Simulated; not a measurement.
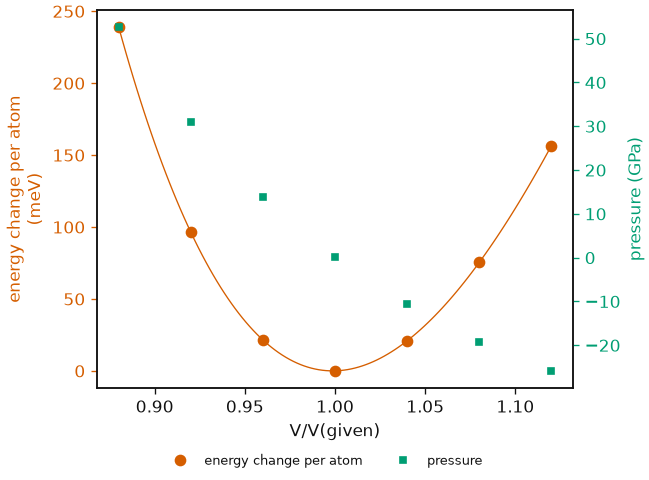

Plotted: energy change per atom and pressure against V/V(given) for Ru, space group Im-3m (No. 229).

Cell as given: a = 2.626 Å, b = 2.626 Å, c = 2.626 Å, α = 109.47°, β = 109.47°, γ = 109.47°; 1 atom.

How it was computed, with an electronic-structure code: plane-wave DFT, scalar-relativistic PAW made under PBE with cores redone for the functional, no dispersion; the given relaxed cell is scaled uniformly, energy at zero smearing counts from the unscaled cell, pressure at the given Fermi-Dirac smearing is positive in compression. Level: r2SCAN, no spin polarisation.

wave cutoff 500 eV; smearing width 0.1 eV; k mesh 16×16×16.

V(given) is 13.94 Å³/atom.

The numbers behind the figure:

```csv
V/V(given),energy change per atom (meV),pressure (GPa)
0.88,239,52.68
0.92,97,31.01
0.96,22,13.80
1.00,0,0.16
1.04,21,-10.65
1.08,76,-19.17
1.12,157,-25.86
```

Time and hardware: 7 timed runs behind this (r2SCAN equation of state) needed 4 to 8.8 s of wall time each (median 4.5 s), on one thread of Intel Xeon Platinum 8259CL (Skylake/Cascade Lake). The hosts were shared with other jobs. The program was a development build.
